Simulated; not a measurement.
Input

```
crystal:
  lattice:
    - [0.0, 3.88432138, 3.88432138]
    - [3.88432138, 0.0, 3.88432138]
    - [3.88432138, 3.88432138, 0.0]
  atoms:
    - { symbol: Li, position: [0.25, 0.25, 0.25] }
    - { symbol: Li, position: [0.75, 0.75, 0.75] }
    - { symbol: Nb, position: [0.5, 0.5, 0.5] }
    - { symbol: Nb, position: [0.0, 0.0, 0.0] }
    - { symbol: O, position: [0.22295747, 0.22295747, 0.77704253] }
    - { symbol: O, position: [0.22295747, 0.77704253, 0.77704253] }
    - { symbol: O, position: [0.77704253, 0.77704253, 0.22295747] }
    - { symbol: O, position: [0.22295747, 0.77704253, 0.22295747] }
    - { symbol: O, position: [0.77704253, 0.22295747, 0.77704253] }
    - { symbol: O, position: [0.77704253, 0.22295747, 0.22295747] }
kpoints:
  mp_grid: { grid: [6, 6, 6] }
hamiltonian:
  xc: pbesol
scf:
  occupations: { method: fermi_dirac, width: 0.03 }
relax:
  f_tol: 0.01
  cell: {}
  max_steps: 120
output:
  write_density: true
  write_potential: true
  elf: true
  volumetric_format: npy
```

Command:

```sh
dft run input.yaml --threads 4 --pin off --max-ram 4608MiB --backend cpu --events-out ev --progress --plain --runs-dir out
```

The fields are those of the run's last geometry, not of the input's.

Space group Pm-3m (the run itself found Fm-3m); a cell that goes back to a database of computed crystals (as listed there, or changed since), not necessarily the ambient phase; started from the CsInF3-225 prototype, which need not be the ambient phase.

All numbers below come from an electronic-structure code, DFT, PBEsol, plane waves, PAW.

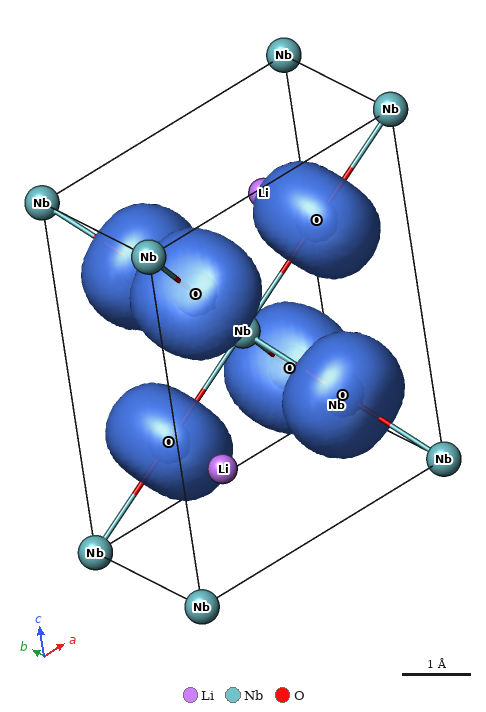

LiNbO₃. Isosurface of the ELF at 0.65 (blue), seen slightly off an axis. Only the valence region is drawn (cores and ρ < 0.01 e/Å³ removed). Sticks mark near contacts.

In a PAW calculation such maps are meaningful between the atoms, not at the nuclei.

> What do the ELF domains correspond to?

At this value the surface marks out six regions wrapped around O (the valence shell of each), counted in one cell of 10 atoms. Regions shared between cells count once.

Values along some short contacts:
Nb–O (1.96 Å): the ELF peaks at about 0.80 in the valence shell of O, 0.6 Å from its nucleus, and drops to about 0.25 between the two atoms; no shared electron pair shows on this line. Li–O (2.78 Å): the ELF is about 0.20 at the midpoint; no shared electron pair shows on this line.

> Does the calculation give a band gap?

It is gapped, with a Kohn–Sham gap of 1.7 eV on the k-point mesh (the band edges may lie off the mesh, which would make the gap smaller).

Time and hardware: the PBEsol relaxation behind this (10 atoms in its input) took 11 s of wall time on 4 threads of Arm Neoverse V1, with a peak memory of 0.5 GiB. The host was shared, so the time is rough. The program was a development build.
